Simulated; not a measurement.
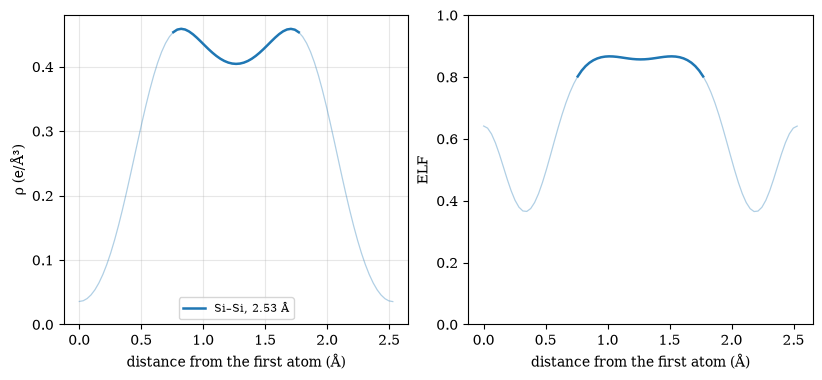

Si. Valence electron density and electron localisation function along straight lines between neighbouring atoms. Thin, pale parts lie inside the atomic spheres.

Space group I4₁/amd (the run itself found C2/c); set up as Si, beta-Sn type; a generated structure, not necessarily the stable one; changed on purpose from its base cell (volume × 1.08); computed pressure about −8 GPa in this cell.

Method: DFT, LDA (PW92), plane waves (420 eV) with PAW, scalar-relativistic.

In a PAW calculation such maps are meaningful between the atoms, not at the nuclei.

Question: What can be read from the curves?

Answer: Si–Si (2.53 Å): ρ at the midpoint is about 0.4 e/Å³; the ELF peaks at about 0.85 between the atoms.

The run behind this (2 atoms in its input) took 3.6 s (wall time) on 2 threads of Intel Xeon 6975P-C (Granite Rapids). The host was shared, and the program was a development build.
